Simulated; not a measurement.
# Scandium, hcp under LDA: convergence with the plane-wave cutoff

Aim: find which plane-wave cutoff is enough for energy and pressure. The geometry was relaxed under LDA beforehand and stays fixed; 9 values are run, from 150 to 800 eV. Wanted are the values from which on the energy stays within 10 and 1 meV/atom, and the pressure within 0.5 GPa, of the last run. Within the series other settings stay. Spin polarisation is left out.

Program: an electronic-structure code. Level of theory: DFT LDA, plane waves with PAW, scalar-relativistic. These are calculated values, not measurements.

**Experimental background.**

The values for scandium metal are compiled ones from reference works, suited to a general check of a calculation rather than a fine test. The hexagonal cell has a = 3.31 Å [1] and c = 5.274 ± 0.002 Å, the latter from diffraction data for the α phase [2]. The density is given as 2.992 g/cm³ for the hcp metal [5] and as 2.99 g/cm³ in two other compilations [6, 7], one of them specifying 20 °C [6].

The cohesive energy, from the solid to neutral ground-state atoms at 0 K, is 3.90 eV/atom [8]; a value of 89.9 kcal/mol [10] is the same energy in other units. The enthalpy of atomization at 298.15 K is 377.8 kJ/mol [9], and the same figure is tabulated as the standard enthalpy of sublimation to the monatomic gas [12]. This enthalpy includes the difference in heat content between gas and crystal, which raises it by about 2 kJ/mol over the 0 K energy. A static calculation that omits the zero-point motion of the lattice should give a cohesive energy larger than the 0 K value by roughly 0.03 eV/atom.

The standard entropy at 298 K is 34.6 J/(mol K) [4], and the temperature coefficient of the chemical potential, with its sign reversed, gives 34.64 J/(mol K) [3]. The transition from α to β scandium takes up 4.00 kJ/mol [4]; it occurs at high temperature, near 1600 K, where the metal becomes body-centred cubic, so this enthalpy is not the static energy difference between the two structures.

The quadrupole coupling e²Qq of ⁴⁵Sc in the metal, measured by NMR at room temperature, is 2.02 MHz [11]. Comparison with a computed electric field gradient also requires the nuclear quadrupole moment of ⁴⁵Sc.

Sources

[1] a printed reference work, on periodic table of element crystal structure data
[2] a printed reference work, on crystal structures and lattice constants of metals
[3] a printed reference work, on table of chemical potentials and temperature coefficients
[4] a printed reference work, on thermodynamic properties of rare-earth metals
[5] a printed reference work, on physical and magnetic constants of rare-earth metals
[6] a printed reference work, on unit conversions and physical properties of metals
[7] a printed reference work, on physical constants of elements and inorganic compounds
[8] a printed reference work, on covalent crystals and cohesive energies of elements
[9] a printed reference work, on atomization energies and heats of formation in teaching
[10] a printed reference work, on crystal bonding, cohesive energies and elasticity of elements
[11] a printed reference work, on nuclear quadrupole resonance data for metal compounds
[12] a printed reference work, on standard thermodynamic properties of inorganic substances

This is context; the session makes no direct comparison.

## (1) The system as given

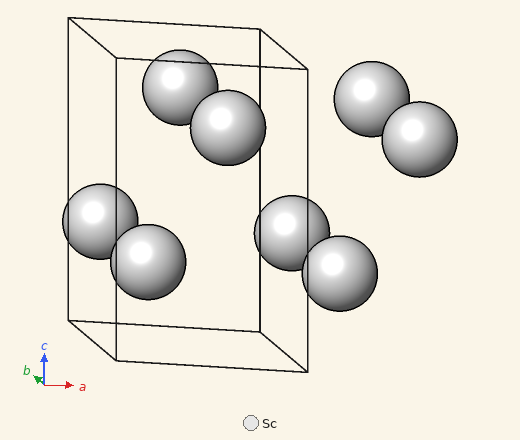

The structure, seen slightly off an axis (scandium white). 2×2×1 cells are drawn. Any atoms on the faces are drawn again on the opposite ones.

Coordinates:

```xyz
2
Lattice="3.2269 0.0000 0.0000 -1.6135 2.7946 0.0000 0.0000 0.0000 5.0094" Properties=species:S:1:pos:R:3 pbc="T T T"
Sc    0.0000    1.8631    1.2524
Sc    1.6135    0.9315    3.7571
```

## (2) A run at the usual settings, for scale

input.yaml reads:

```yaml
crystal:
  lattice:
    - [3.2269060027, 0.0, 0.0]
    - [-1.6134530014, 2.794582574, 0.0]
    - [0.0, 0.0, 5.0094253455]
  atoms:
    - { symbol: Sc, position: [0.3333333333, 0.6666666667, 0.25] }
    - { symbol: Sc, position: [0.6666666667, 0.3333333333, 0.75] }
hamiltonian:
  xc: lda
  pseudopotentials:
    kind: paw
    paw:
      Sc: "pseudopotentials/Sc.paw"
basis:
  ecutwfc: 420
  fft_grid_basis: typed
kpoints:
  mp_grid: { grid: [18, 18, 10], shift: [0, 0, 0] }
magnetization:
  spin_polarized: false
scf:
  occupations: { method: fermi_dirac, width: 0.1 }
  lower_state_search: "off"
output:
  stress: true
```

Run with:

```
$ dft run input.yaml --threads 2 --pin off --max-ram 5120MiB --backend cpu --events-out ev --progress --plain --runs-dir out
```

Standard output, cut to the lines that bear on the results:

```text
Warning: <dir> the record states the generating functional pbe (its physics header spells it `PBE`), which answers neither for hamiltonian.xc's functional nor for the lda family's — results may be inconsistent (PPs are generated against a specific XC)
Warning: RAYON_NUM_THREADS=2 ignored (pool sized by the plan → 2); use --threads N
[...]
Pseudopotentials: kind: paw
Pseudopotential: Sc, paw, valence charge 11, recommended cutoff 420 eV (normal), <dir>
Functional definition: SPW92
[...]
Crystal: 2 atoms, lattice volume = 45.174 Å³
Basis set: ecut = 420 eV, 905 PW (Γ)
Bands: 15, of which v1, the nominal top of the filled ones, is band 11 counted from 1 (10 counted from 0)
Symmetry: 24 space group operations
Space group: P63/mmc (ITA 194), of the structure as read, at distance tolerance 3.6e-5 Å
k-points: 222 of 3240
[...]
SCF iter   1: F=—  HF=-4178.089119 eV  |F-HF|=—  |Δ(HF+E_count)|=         —  Δρ=4.88e-3  dr2=5.58e-3  ethr=1.77e-3  ⟨swp⟩=3.1  Hψ=13944  notcnv=0
[...]
SCF iter   6: F=-4178.088473 eV  HF=-4178.088473 eV  |F-HF|=5.18e-11  |Δ(HF+E_count)|=   2.76e-9  Δρ=6.34e-7  dr2=1.57e-10  ethr=4.28e-11  ⟨swp⟩=1.0  Hψ=10275  notcnv=0
[...]
SCF converged after 6 iterations
Free energy (F): -4178.088473 eV
[...]
E sigma→0 (E₀):  -4178.030391 eV
Entropy (-TS):   -0.116166 eV (-58.083 meV/atom)
Fermi energy:    10.002845 eV
[...]
--- Stress (GPa, compression-positive) ---
        0.014275      -0.000000       0.000000
        0.000000       0.014275       0.000000
        0.000000       0.000000      -0.018220
  P = ⅓ Tr σ = 0.0034 GPa (0.034 kbar)
```

Wall time 2.6 s (2 threads of Arm Neoverse V2, shared host); peak memory 0.4 GiB.

## (3) Run at 150 eV

The run at 150 eV.

Changes to input.yaml since step 2:

```diff
@@ -15,6 +15,6 @@
 basis:
-  ecutwfc: 420
+  ecutwfc: 150
   fft_grid_basis: typed
 kpoints:
-  mp_grid: { grid: [18, 18, 10], shift: [0, 0, 0] }
+  mp_grid: { grid: [11, 11, 6], shift: [0, 0, 0] }
 magnetization:
```

Run with:

```
$ dft run input.yaml --threads 2 --pin off --max-ram 5120MiB --backend cpu --events-out ev --progress --plain --runs-dir out
```

Standard output, cut to the lines that bear on the results:

```text
Warning: basis.ecutwfc = 150 eV is below the records' recommended 420 eV, and the density's cutoff is lower with it unless basis.ecutrho_ratio is high enough to keep the records' density cutoff: compare with a run at a higher cutoff
Warning: <dir> the record states the generating functional pbe (its physics header spells it `PBE`), which answers neither for hamiltonian.xc's functional nor for the lda family's — results may be inconsistent (PPs are generated against a specific XC)
Warning: RAYON_NUM_THREADS=2 ignored (pool sized by the plan → 2); use --threads N
[...]
[... 3 set-up lines as earlier in the session ...]
[...]
Crystal: 2 atoms, lattice volume = 45.174 Å³
Basis set: ecut = 150 eV, 185 PW (Γ)
Bands: 15, of which v1, the nominal top of the filled ones, is band 11 counted from 1 (10 counted from 0)
[... 2 set-up lines as earlier in the session ...]
k-points: 64 of 726
[...]
SCF iter   1: F=—  HF=-4153.684154 eV  |F-HF|=—  |Δ(HF+E_count)|=         —  Δρ=1.48e-1  dr2=5.35e0  ethr=1.77e-3  ⟨swp⟩=3.1  Hψ=3631  notcnv=0
[...]
SCF iter   6: F=-4150.019237 eV  HF=-4150.019237 eV  |F-HF|=2.24e-9  |Δ(HF+E_count)|=   7.27e-8  Δρ=5.82e-6  dr2=9.00e-9  ethr=4.55e-10  ⟨swp⟩=3.4  Hψ=2755  notcnv=0
[...]
SCF converged after 6 iterations
Free energy (F): -4150.019237 eV
[...]
E sigma→0 (E₀):  -4149.967851 eV
Entropy (-TS):   -0.102772 eV (-51.386 meV/atom)
Fermi energy:    10.515299 eV
[...]
--- Stress (GPa, compression-positive) ---
        1.407097      -0.000000       0.000000
        0.000000       1.407097       0.000000
        0.000000       0.000000       5.838721
  P = ⅓ Tr σ = 2.8843 GPa (28.843 kbar)
```

Run time: 0.41 s. Hardware: 2 threads of Arm Neoverse V2, shared host; peak memory 0.26 GiB.

## (4) Run at 200 eV

The run at 200 eV.

Changes to input.yaml since step 3:

```diff
@@ -15,3 +15,3 @@
 basis:
-  ecutwfc: 150
+  ecutwfc: 200
   fft_grid_basis: typed
```

Run with:

```
$ dft run input.yaml --threads 2 --pin off --max-ram 5120MiB --backend cpu --events-out ev --progress --plain --runs-dir out
```

Standard output, cut to the lines that bear on the results:

```text
Warning: basis.ecutwfc = 200 eV is below the records' recommended 420 eV, and the density's cutoff is lower with it unless basis.ecutrho_ratio is high enough to keep the records' density cutoff: compare with a run at a higher cutoff
Warning: <dir> the record states the generating functional pbe (its physics header spells it `PBE`), which answers neither for hamiltonian.xc's functional nor for the lda family's — results may be inconsistent (PPs are generated against a specific XC)
Warning: RAYON_NUM_THREADS=2 ignored (pool sized by the plan → 2); use --threads N
[...]
[... 3 set-up lines as earlier in the session ...]
[...]
Crystal: 2 atoms, lattice volume = 45.174 Å³
Basis set: ecut = 200 eV, 299 PW (Γ)
Bands: 15, of which v1, the nominal top of the filled ones, is band 11 counted from 1 (10 counted from 0)
[... 2 set-up lines as earlier in the session ...]
k-points: 64 of 726
[...]
SCF iter   1: F=—  HF=-4173.341978 eV  |F-HF|=—  |Δ(HF+E_count)|=         —  Δρ=4.66e-2  dr2=4.23e-1  ethr=1.77e-3  ⟨swp⟩=3.2  Hψ=3715  notcnv=0
[...]
SCF iter   6: F=-4173.066404 eV  HF=-4173.066404 eV  |F-HF|=4.62e-10  |Δ(HF+E_count)|=   1.48e-8  Δρ=1.87e-6  dr2=1.22e-9  ethr=4.59e-11  ⟨swp⟩=1.8  Hψ=2876  notcnv=0
[...]
SCF converged after 6 iterations
Free energy (F): -4173.066404 eV
[...]
E sigma→0 (E₀):  -4173.009995 eV
Entropy (-TS):   -0.112817 eV (-56.409 meV/atom)
Fermi energy:    10.047263 eV
[...]
--- Stress (GPa, compression-positive) ---
       -0.027529      -0.000000       0.000000
        0.000000      -0.027529       0.000000
        0.000000       0.000000      -1.228904
  P = ⅓ Tr σ = -0.4280 GPa (-4.280 kbar)
```

Run time: 0.49 s. Hardware: 2 threads of Arm Neoverse V2, shared host; peak memory 0.27 GiB.

## (5) Run at 250 eV

The run at 250 eV.

Changes to input.yaml since step 4:

```diff
@@ -15,3 +15,3 @@
 basis:
-  ecutwfc: 200
+  ecutwfc: 250
   fft_grid_basis: typed
```

Run with:

```
$ dft run input.yaml --threads 2 --pin off --max-ram 5120MiB --backend cpu --events-out ev --progress --plain --runs-dir out
```

Standard output, cut to the lines that bear on the results:

```text
Warning: basis.ecutwfc = 250 eV is below the records' recommended 420 eV, and the density's cutoff is lower with it unless basis.ecutrho_ratio is high enough to keep the records' density cutoff: compare with a run at a higher cutoff
Warning: <dir> the record states the generating functional pbe (its physics header spells it `PBE`), which answers neither for hamiltonian.xc's functional nor for the lda family's — results may be inconsistent (PPs are generated against a specific XC)
Warning: RAYON_NUM_THREADS=2 ignored (pool sized by the plan → 2); use --threads N
[...]
[... 3 set-up lines as earlier in the session ...]
[...]
Crystal: 2 atoms, lattice volume = 45.174 Å³
Basis set: ecut = 250 eV, 391 PW (Γ)
Bands: 15, of which v1, the nominal top of the filled ones, is band 11 counted from 1 (10 counted from 0)
[... 2 set-up lines as earlier in the session ...]
k-points: 64 of 726
[...]
SCF iter   1: F=—  HF=-4177.368653 eV  |F-HF|=—  |Δ(HF+E_count)|=         —  Δρ=1.35e-2  dr2=3.27e-2  ethr=1.77e-3  ⟨swp⟩=3.2  Hψ=3857  notcnv=0
[...]
SCF iter   6: F=-4177.348841 eV  HF=-4177.348841 eV  |F-HF|=3.64e-12  |Δ(HF+E_count)|=   4.11e-9  Δρ=6.18e-7  dr2=4.80e-11  ethr=3.86e-11  ⟨swp⟩=1.0  Hψ=2941  notcnv=0
[...]
SCF converged after 6 iterations
Free energy (F): -4177.348841 eV
[...]
E sigma→0 (E₀):  -4177.290917 eV
Entropy (-TS):   -0.115848 eV (-57.924 meV/atom)
Fermi energy:    10.003882 eV
[...]
--- Stress (GPa, compression-positive) ---
       -0.186447       0.000000       0.000000
        0.000000      -0.186447       0.000000
        0.000000       0.000000       0.122966
  P = ⅓ Tr σ = -0.0833 GPa (-0.833 kbar)
```

Run time: 0.58 s. Hardware: 2 threads of Arm Neoverse V2, shared host; peak memory 0.28 GiB.

## (6) Run at 300 eV

The run at 300 eV.

Changes to input.yaml since step 5:

```diff
@@ -15,3 +15,3 @@
 basis:
-  ecutwfc: 250
+  ecutwfc: 300
   fft_grid_basis: typed
```

Run with:

```
$ dft run input.yaml --threads 2 --pin off --max-ram 5120MiB --backend cpu --events-out ev --progress --plain --runs-dir out
```

Standard output, cut to the lines that bear on the results:

```text
Warning: basis.ecutwfc = 300 eV is below the records' recommended 420 eV, and the density's cutoff is lower with it unless basis.ecutrho_ratio is high enough to keep the records' density cutoff: compare with a run at a higher cutoff
Warning: <dir> the record states the generating functional pbe (its physics header spells it `PBE`), which answers neither for hamiltonian.xc's functional nor for the lda family's — results may be inconsistent (PPs are generated against a specific XC)
Warning: RAYON_NUM_THREADS=2 ignored (pool sized by the plan → 2); use --threads N
[...]
[... 3 set-up lines as earlier in the session ...]
[...]
Crystal: 2 atoms, lattice volume = 45.174 Å³
Basis set: ecut = 300 eV, 537 PW (Γ)
Bands: 15, of which v1, the nominal top of the filled ones, is band 11 counted from 1 (10 counted from 0)
[... 2 set-up lines as earlier in the session ...]
k-points: 64 of 726
[...]
SCF iter   1: F=—  HF=-4178.015672 eV  |F-HF|=—  |Δ(HF+E_count)|=         —  Δρ=5.30e-3  dr2=6.90e-3  ethr=1.77e-3  ⟨swp⟩=3.1  Hψ=3901  notcnv=0
[...]
SCF iter   6: F=-4178.013169 eV  HF=-4178.013169 eV  |F-HF|=6.37e-12  |Δ(HF+E_count)|=  4.86e-10  Δρ=4.01e-7  dr2=2.38e-11  ethr=2.94e-11  ⟨swp⟩=1.4  Hψ=2930  notcnv=0
[...]
SCF converged after 6 iterations
Free energy (F): -4178.013169 eV
[...]
E sigma→0 (E₀):  -4177.955337 eV
Entropy (-TS):   -0.115664 eV (-57.832 meV/atom)
Fermi energy:    10.001009 eV
[...]
--- Stress (GPa, compression-positive) ---
        0.006482      -0.000000       0.000000
        0.000000       0.006482       0.000000
        0.000000       0.000000      -0.036578
  P = ⅓ Tr σ = -0.0079 GPa (-0.079 kbar)
```

It took 0.67 s on 2 threads of Arm Neoverse V2, shared host; peak memory 0.29 GiB.

(Part 1 of 2 ends here.)
